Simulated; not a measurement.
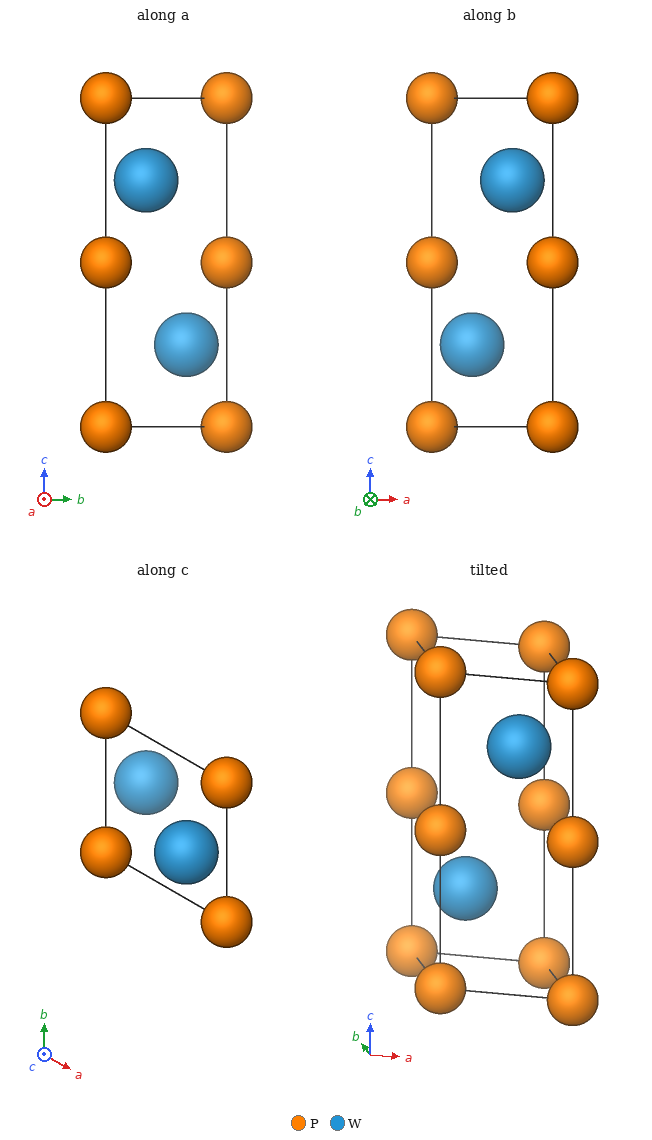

Structure drawing (spheres-only), viewed along the a axis, along the b axis, along the c axis and slightly off an axis. Atoms at the boundary of the conventional unit cell (the box) are drawn once for each face, edge or corner they touch.

Lattice parameters: a = 3.0559 Å, b = 3.0559 Å, c = 7.2095 Å, α = 90.000°, β = 90.000°, γ = 120.000°.

Question: Express the structure as a CIF in P1 with every atom of the cell.

Answer:
```cif
data_structure
_symmetry_space_group_name_H-M 'P 1'
_symmetry_Int_Tables_number 1
_cell_length_a 3.0559
_cell_length_b 3.0559
_cell_length_c 7.2095
_cell_angle_alpha 90.000
_cell_angle_beta 90.000
_cell_angle_gamma 120.000
_cell_volume 58.31
loop_
_atom_site_label
_atom_site_type_symbol
_atom_site_fract_x
_atom_site_fract_y
_atom_site_fract_z
_atom_site_occupancy
P1 P 0.0000 0.0000 0.0000 1
P2 P 0.0000 0.0000 0.5000 1
W1 W 0.3333 0.6667 0.2500 1
W2 W 0.6667 0.3333 0.7500 1
```

The model was built from a structure type filled with these elements by a generator (whether the compound takes this form wasn't checked). The geometry was optimised with DFT PBE, scalar-relativistic, plane waves, PAW.

The PBE cell relaxation behind this (4 atoms in its input) took 28 s on one thread (processor not recorded). The program was a development build.
